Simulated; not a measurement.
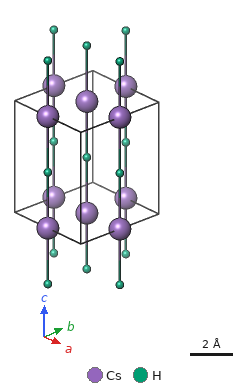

This is the input geometry for a relaxation of crystalline CsH (a generated structure, set up in P6/mmm) (coarse preliminary run). Style: ball-and-stick. Shown: the cell of the calculation, from a free direction.

Level of theory: DFT PBE, scalar-relativistic, plane waves, PAW.

Input
```yaml
crystal:
  lattice:
    - [6.94232973, 0.0, 0.0]
    - [-3.47116487, 6.01223391, 0.0]
    - [0.0, 0.0, 5.5505282]
  atoms:
    - { symbol: Cs, position: [0.5, 0.0, 0.0] }
    - { symbol: Cs, position: [0.0, 0.5, 0.0] }
    - { symbol: Cs, position: [0.5, 0.5, 0.0] }
    - { symbol: H, position: [0.5, 0.0, 0.5] }
    - { symbol: H, position: [0.0, 0.5, 0.5] }
    - { symbol: H, position: [0.5, 0.5, 0.5] }
basis:
  ecutwfc: 420
kpoints:
  mp_grid: { grid: [3, 3, 4] }
hamiltonian:
  xc: pbe
scf:
  occupations: { method: gaussian, width: 0.1 }
  lower_state_search: "off"
output:
  forces: true
  stress: true
  eigenvalues: true
relax:
  adjacent_minimum: "off"
  f_tol: 0.04
  max_steps: 70
  cell: { stress_tol: 0.4 }
```

Run as
```bash
dft run input.yaml --threads 1 --pin off --max-ram 2048MiB --backend cpu --events-out ev --progress --plain --runs-dir out
```

> Where does the relaxation end?

The atoms keep their places relative to the cell (all moves are under 0.005 Å). The volume changes by +129.0 %, with a = b 6.942 → 10.522 Å (+51.6 %), c 5.551 → 5.533 Å (−0.3 %). Near-neighbour distances that change, for instance: Cs1–Cs2 3.471 → 5.261 Å, Cs1–H4 2.775 → 2.766 Å. The space group stays P6/mmm (No. 191). After 11 accepted moves (13 points after the start) the energy has fallen by 449 meV per atom. All forces vanish by symmetry, so only the cell relaxes. The pressure goes from 2.35 to 0.15 GPa. The SCF was repeated twice at an unchanged geometry on a basis and grid sized afresh for the cell, which shifted the energy by 42.6 meV per atom at most. The run took 78 s on 1 thread of Intel(R) Xeon(R) Platinum 8259CL CPU @ 2.50GHz (Skylake/Cascade Lake), on a shared host, peak memory 0.63 GiB.

The structure at the end:

```xyz
6
Lattice="10.5217 0.0000 0.0000 -5.2608 9.1120 0.0000 0.0000 0.0000 5.5325" Properties=species:S:1:pos:R:3 pbc="T T T"
Cs    5.2608    0.0000    5.5325
Cs   -2.6304    4.5560    5.5325
Cs    2.6304    4.5560    5.5325
H     5.2608    0.0000    2.7663
H    -2.6304    4.5560    2.7663
H     2.6304    4.5560    2.7663
```

After the run, drawn alike:

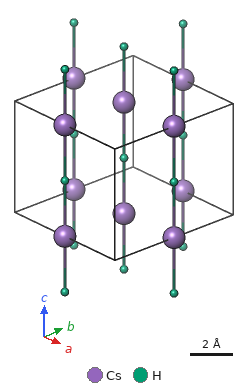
